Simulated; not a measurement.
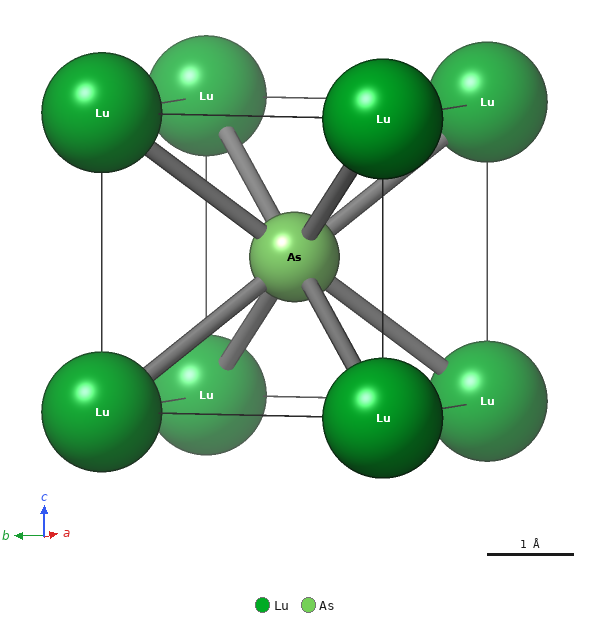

Fig. 1: The structure (ball-and-stick view of the cell of the calculation, seen at an oblique angle). Near neighbours in the crystal (not all of them lie inside the picture): Lu has 8 As at 3.03 Å; As has 8 Lu at 3.03 Å.

Single-point calculation, with input and output: LuAs (part 1 of 2)

System: LuAs (Pm-3m, 2 atoms in the cell).
Method: density functional or hybrid calculation with the settings of its input, plane waves, no spin polarisation.

The structure was built on a prototype by a generator. The geometry comes from this level: r2SCAN. It belongs to a series of runs on one base structure; here: hamiltonian.xc.exx = 1.0 0.3.

## What the program printed
```
Warning: output.stress: scf.convergence.dr2_threshold = 1e-7 eV (the SCF's general default) is looser than the 2e-10 eV advised for a printed stress (1e-10 eV for each atom of the cell: 2). What an SCF threshold leaves in a stress goes as its square root, and in the free energy as the threshold itself, and one threshold admits the most on a small cell: of the crystals measured, under no hybrid functional and no lock of the moments, on runs that ended without the residual-converged pass, on stresses that held no estimate of that error, the worst erred by over 100 MPa in a component at 1e-7 eV an atom and by under 5 at 1e-10. Set scf.convergence.dr2_threshold to 2e-10 eV or tighter. The threshold is an SCF's pass mark: one that does not reach it within its budget of iterations ends unconverged, or closes short of it on a stop that the run arms, and scf.convergence.dr2_threshold's page says what that costs each kind of run
Warning: output.stress: scf.exx.energy_threshold = 1e-6 eV is looser than the 2e-8 eV advised for a stress under a hybrid functional (1e-8 eV for each atom of the cell: 2). Every SCF of the exchange loop can meet its threshold on dr2 while the loop round them stops early: no threshold on dr2 bounds what that leaves in the stress. Set scf.exx.energy_threshold to 2e-8 eV or tighter. The threshold is the loop's pass mark: a loop that does not reach it within its budget of cycles ends unconverged, and scf.exx.energy_threshold's page has the law
scf.n_extra_bands = 4 over 20 filled bands (N_el = 40.0): the run solves 24 bands
Engine: dft, x86_64-unknown-linux-gnu
Pseudopotentials: kind: paw
Pseudopotential: Lu, paw, valence charge 25, recommended cutoff 420 eV (normal), Lu.paw
Pseudopotential: As, paw, valence charge 15, recommended cutoff 420 eV (normal), As.paw
Functional definition: unnamed
  parameter a_1 = 1
  parameter omega_1 = 0.3/angstrom
  exchange = pbe_x + (-a_1)*pbe_x_sr(omega_1) + a_1*exact_x_sr(omega_1)
  correlation = pbe_c
Crystal: 2 atoms, lattice volume = 42.686 Å³
Basis set: ecut = 420 eV, 847 PW (Γ), exchange–correlation on 48×48×48 points (8 copies of the dense FFT grid, shifted against one another)
Bands: 24, of which v1, the nominal top of the filled ones, is band 20 counted from 1 (19 counted from 0)
Symmetry: 48 space group operations
Space group: Pm-3m (ITA 221), of the structure as read, at distance tolerance 3.5e-5 Å
k-points: 10 of 64
Non-local potential: Lu, projectors of the file, l = 0: 3, l = 1: 2, l = 2: 2, l = 3: 3
Non-local potential: As, projectors of the file, l = 0: 2, l = 1: 2, l = 2: 3, l = 3: 1
PAW form: soft (Blöchl's): semilocal exchange-correlation on the pseudo side does not see the compensation charge
PAW frozen core: Lu, regenerated for the run's functional, and the local potential with it (the file was generated under x = pbe(κ = 0.804, μ = 0.2195149727645171), c = pbe(β = 0.06672455060314922))
PAW frozen core: As, regenerated for the run's functional, and the local potential with it (the file was generated under x = pbe(κ = 0.804, μ = 0.2195149727645171), c = pbe(β = 0.06672455060314922))
PAW one-centre angular grid: Lu, 590 points (default); XC on 96 Gauss nodes
PAW one-centre angular grid: As, 590 points (default); XC on 64 Gauss nodes
Initial density: superposition of atomic densities (neutral atoms: chi_scale 0, normalization atom), corrected by the library's trained network
Initial wavefunctions: pseudopotential atomic-orbital guess
Functional: x = pbe(κ = 0.804, μ = 0.2195149727645171), c = pbe(β = 0.06672455060314922), warm-up for x = pbe(κ = 0.804, μ = 0.2195149727645171) + 1 (exact − pbe) at short range (hse, ω = 0.3 Å⁻¹), c = pbe(β = 0.06672455060314922)
SCF iter   1: F=—  HF=-19590.322858 eV  |F-HF|=—  |Δ(HF+E_count)|=         —  Δρ=7.14e-3  dr2=1.46e-2  ethr=1.77e-3  ⟨swp⟩=6.0  Hψ=905  notcnv=0
preconditioner: auto → none  [insulator: Δε(μ)=0.361 eV  Ē_g=19.480 eV  σ=0.020 eV  W_gap=0.64  n_scr=18 (ndim 8)  ℏωp=35.0 eV  f_vac=0.000  D(μ)=5.32/eV (n_scr^D=80)]
SCF iter   2: F=—  HF=-19590.317475 eV  |F-HF|=—  |Δ(HF+E_count)|=   5.38e-3  Δρ=4.48e-3  dr2=7.18e-3  ethr=3.65e-5  ⟨swp⟩=4.3  Hψ=737  notcnv=0
iter 3 solved again at ethr=1.38e-6 eV; its pass at ethr=1.79e-5 eV (dr2=5.50e-4 eV) is discarded
SCF iter   3: F=—  HF=-19590.309726 eV  |F-HF|=—  |Δ(HF+E_count)|=   7.75e-3  Δρ=1.45e-3  dr2=5.49e-4  ethr=1.38e-6  ⟨swp⟩=2.2  Hψ=1167  notcnv=0
SCF iter   4: F=—  HF=-19590.309872 eV  |F-HF|=—  |Δ(HF+E_count)|=   1.46e-4  Δρ=5.42e-4  dr2=7.99e-5  ethr=1.37e-6  ⟨swp⟩=2.2  Hψ=443  notcnv=0
SCF iter   5: F=—  HF=-19590.309926 eV  |F-HF|=—  |Δ(HF+E_count)|=   5.43e-5  Δρ=1.73e-4  dr2=8.72e-6  ethr=2.00e-7  ⟨swp⟩=3.5  Hψ=563  notcnv=0
SCF iter   6: F=—  HF=-19590.309923 eV  |F-HF|=—  |Δ(HF+E_count)|=   3.37e-6  Δρ=5.87e-5  dr2=8.64e-7  ethr=2.18e-8  ⟨swp⟩=4.0  Hψ=682  notcnv=0
SCF iter   7: F=—  HF=-19590.309923 eV  |F-HF|=—  |Δ(HF+E_count)|=   7.15e-7  Δρ=7.00e-5  dr2=1.43e-6  ethr=2.16e-9  ⟨swp⟩=4.1  Hψ=746  notcnv=0
SCF iter   8: F=—  HF=-19590.309923 eV  |F-HF|=—  |Δ(HF+E_count)|=   8.03e-7  Δρ=3.36e-6  dr2=2.12e-9  ethr=2.16e-9  ⟨swp⟩=4.0  Hψ=703  notcnv=0
SCF iter   9: F=-19590.309923 eV  HF=-19590.309923 eV  |F-HF|=2.22e-10  |Δ(HF+E_count)|=   1.02e-9  Δρ=6.72e-7  dr2=1.40e-10  ethr=5.29e-12  ⟨swp⟩=4.1  Hψ=649  notcnv=0
SCF 1 converged in 9 iterations: F = -19590.309923 eV  dr2 = 1.40e-10
  greatest PAW one-centre occupation: 0.999 electrons in one spin orbital (limit 2), on the As atom at site 1 (counted from 0), in its partial waves of l = 2
Initial density: handed on by an earlier stage of this run
Initial wavefunctions: those handed on with the density
Functional: x = pbe(κ = 0.804, μ = 0.2195149727645171) + 1 (exact − pbe) at short range (hse, ω = 0.3 Å⁻¹), c = pbe(β = 0.06672455060314922)
Exchange kernel: α = 1.0000, screened, ω = 0.3000 Å⁻¹, Wigner–Seitz truncation, v(0) = 501.9455 eV·Å³, q-mesh 4×4×4, nearest image of the exchange supercell L = 13.98 Å, pair-density grid 18×18×18, without the augmentation charges, whose exchange is taken in its separable form by FFT convolution over the k-point mesh (sized by the pseudopotential files, 24×24×24 at the most), smooth part of the exact exchange by density-matrix convolution
Frozen-core exchange: fock
iter 1 solved again at ethr=4.65e-4 eV; its pass at ethr=1.00e-1 eV (dr2=1.86e-1 eV) is discarded
SCF iter   1: F=—  HF=-19596.628620 eV  |F-HF|=—  |Δ(HF+E_count)|=         —  Δρ=3.09e-2  dr2=5.15e-1  ethr=4.65e-4  ⟨swp⟩=4.9  Hψ=1311  notcnv=0
eigensolver tolerance schedule calibrated: the retry pair's looser diagonalisation under-reported the residual by θ = 0.41 (0.18/decade); ethr = c·dr2/N_el runs at the constant in force after the calibration composes with the one it found (an armed cap, an earlier calibration), c = 3.2e-2
preconditioner: auto → none  [insulator: Δε(μ)=0.437 eV  Ē_g=19.944 eV  σ=0.020 eV  W_gap=1.00  n_scr=18 (ndim 8)  ℏωp=26.7 eV  f_vac=0.000  D(μ)=0.00/eV (n_scr^D=0)]
SCF iter   2: F=—  HF=-19595.776418 eV  |F-HF|=—  |Δ(HF+E_count)|=   8.52e-1  Δρ=1.19e-2  dr2=5.57e-2  ethr=2.51e-4  ⟨swp⟩=4.0  Hψ=797  notcnv=0
SCF iter   3: F=—  HF=-19595.734402 eV  |F-HF|=—  |Δ(HF+E_count)|=   4.20e-2  Δρ=4.56e-3  dr2=1.86e-2  ethr=2.81e-5  ⟨swp⟩=4.0  Hψ=739  notcnv=0
SCF iter   4: F=—  HF=-19595.732367 eV  |F-HF|=—  |Δ(HF+E_count)|=   2.04e-3  Δρ=1.67e-3  dr2=2.09e-2  ethr=2.52e-6  ⟨swp⟩=3.0  Hψ=628  notcnv=0
SCF iter   5: F=—  HF=-19595.732138 eV  |F-HF|=—  |Δ(HF+E_count)|=   2.29e-4  Δρ=2.59e-4  dr2=1.22e-5  ethr=4.13e-7  ⟨swp⟩=3.3  Hψ=574  notcnv=0
SCF iter   6: F=—  HF=-19595.732136 eV  |F-HF|=—  |Δ(HF+E_count)|=   1.68e-6  Δρ=4.37e-5  dr2=4.55e-7  ethr=9.68e-9  ⟨swp⟩=4.0  Hψ=656  notcnv=0
SCF iter   7: F=-19595.732150 eV  HF=-19595.732136 eV  |F-HF|=1.36e-5  |Δ(HF+E_count)|=   2.57e-7  Δρ=4.60e-6  dr2=1.01e-8  ethr=3.59e-10  ⟨swp⟩=4.0  Hψ=753  notcnv=0
SCF 2 converged in 7 iterations: F = -19595.732150 eV  dr2 = 1.01e-8
  greatest PAW one-centre occupation: 1.000 electrons in one spin orbital (limit 2), on the Lu atom at site 0 (counted from 0), in its partial waves of l = 0
hybrid outer 1: dexx = +4.282e-1 eV, tail = 6.51e0 eV
Exchange kernel: α = 1.0000, screened, ω = 0.3000 Å⁻¹, Wigner–Seitz truncation, v(0) = 501.9455 eV·Å³, q-mesh 4×4×4, nearest image of the exchange supercell L = 13.98 Å, pair-density grid 18×18×18, without the augmentation charges, whose exchange is taken in its separable form by FFT convolution over the k-point mesh (sized by the pseudopotential files, 24×24×24 at the most), smooth part of the exact exchange by density-matrix convolution
Frozen-core exchange: fock
SCF iter   1: F=—  HF=-19596.320505 eV  |F-HF|=—  |Δ(HF+E_count)|=         —  Δρ=5.42e-3  dr2=4.38e-2  ethr=8.13e-2  ⟨swp⟩=2.0  Hψ=480  notcnv=0
preconditioner: auto → none  [insulator: Δε(μ)=0.775 eV  Ē_g=18.587 eV  σ=0.020 eV  W_gap=1.00  n_scr=18 (ndim 8)  ℏωp=26.7 eV  f_vac=0.000  D(μ)=0.00/eV (n_scr^D=0)]
SCF iter   2: F=—  HF=-19596.300260 eV  |F-HF|=—  |Δ(HF+E_count)|=   2.02e-2  Δρ=2.23e-3  dr2=1.59e-2  ethr=6.06e-5  ⟨swp⟩=4.1  Hψ=806  notcnv=0
SCF iter   3: F=—  HF=-19596.298071 eV  |F-HF|=—  |Δ(HF+E_count)|=   2.19e-3  Δρ=5.58e-4  dr2=1.35e-2  ethr=3.53e-6  ⟨swp⟩=4.0  Hψ=686  notcnv=0
SCF iter   4: F=—  HF=-19596.298012 eV  |F-HF|=—  |Δ(HF+E_count)|=   5.93e-5  Δρ=1.27e-4  dr2=1.43e-5  ethr=2.22e-7  ⟨swp⟩=3.1  Hψ=527  notcnv=0
SCF iter   5: F=—  HF=-19596.298003 eV  |F-HF|=—  |Δ(HF+E_count)|=   8.43e-6  Δρ=2.72e-5  dr2=4.49e-7  ethr=3.58e-8  ⟨swp⟩=3.0  Hψ=529  notcnv=0
SCF iter   6: F=—  HF=-19596.298003 eV  |F-HF|=—  |Δ(HF+E_count)|=   1.24e-7  Δρ=1.19e-5  dr2=9.89e-8  ethr=1.12e-9  ⟨swp⟩=4.2  Hψ=683  notcnv=0
SCF iter   7: F=—  HF=-19596.298003 eV  |F-HF|=—  |Δ(HF+E_count)|=   7.16e-8  Δρ=5.51e-6  dr2=1.04e-8  ethr=2.47e-10  ⟨swp⟩=3.2  Hψ=561  notcnv=0
SCF iter   8: F=-19596.298003 eV  HF=-19596.298003 eV  |F-HF|=6.26e-10  |Δ(HF+E_count)|=   9.15e-9  Δρ=1.15e-6  dr2=3.32e-10  ethr=2.59e-11  ⟨swp⟩=4.0  Hψ=697  notcnv=0
SCF 3 converged in 8 iterations: F = -19596.298003 eV  dr2 = 3.32e-10
  Residual-converged pass: ⟨swp⟩=4.0  Hψ=433  notcnv=0  max |occ|·‖R‖ = 2.4e-6 eV (tolerance 2.4e-6 eV)  dr2=3.29e-10  dr2_onsite=3.27e-10  max |Δocc| = 5.3e-16
  greatest PAW one-centre occupation: 1.006 electrons in one spin orbital (limit 2), on the Lu atom at site 0 (counted from 0), in its partial waves of l = 1
hybrid outer 2: dexx = +4.240e-2 eV, tail = 2.89e-1 eV, Δε = 4.75e-1 eV (about 5.55e-1 eV left of the loop's levels)
Exchange kernel: α = 1.0000, screened, ω = 0.3000 Å⁻¹, Wigner–Seitz truncation, v(0) = 501.9455 eV·Å³, q-mesh 4×4×4, nearest image of the exchange supercell L = 13.98 Å, pair-density grid 18×18×18, without the augmentation charges, whose exchange is taken in its separable form by FFT convolution over the k-point mesh (sized by the pseudopotential files, 24×24×24 at the most), smooth part of the exact exchange by density-matrix convolution
Frozen-core exchange: fock
```

Time and hardware: the run behind this (2 atoms in its input) needed 31 s of wall time on 4 threads (processor not recorded). Launch command: `dft run input.yaml --threads 4 --pin off --max-ram 3686MiB --backend cpu --events-out ev --progress --plain --runs-dir out`. The program was a development build.
